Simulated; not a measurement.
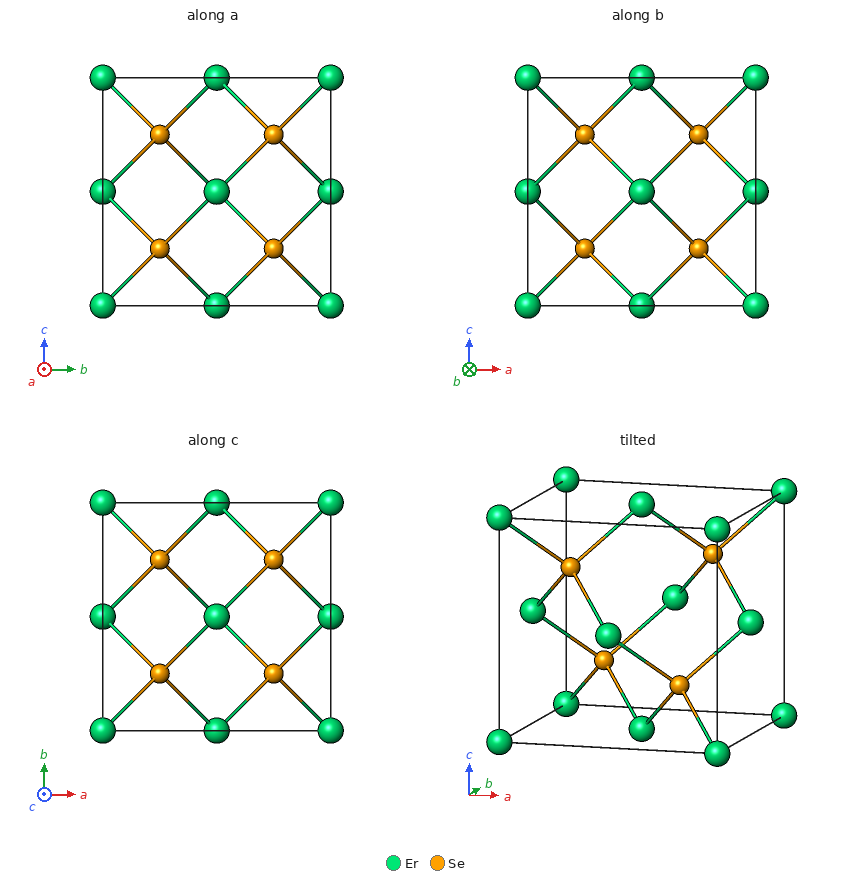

A ball-and-stick rendering, viewed along the a axis, along the b axis, along the c axis and slightly off an axis. The conventional unit cell is drawn as a box.

Lattice parameters: a = 6.823 Å, b = 6.823 Å, c = 6.823 Å, α = 90.00°, β = 90.00°, γ = 90.00°.

Write down what is shown as a table of Wyckoff sites.

Answer. Space group F-43m (No. 216).
```csv
atom,site,x,y,z
Er,4a,0.0000,0.0000,0.0000
Se,4d,0.2500,0.2500,0.7500
```

The model was built from a structure type filled with these elements by a generator (whether the compound takes this form wasn't checked). The cell was then strained or its atoms displaced on purpose. A calculation with the program used it as input.

Cost: the PBE+U single point behind this (2 atoms in its input) took 15 s of wall time on 2 threads of Arm Neoverse V2, with a peak memory of 0.48 GiB. The host was shared, so the time is rough. The program was a development build.
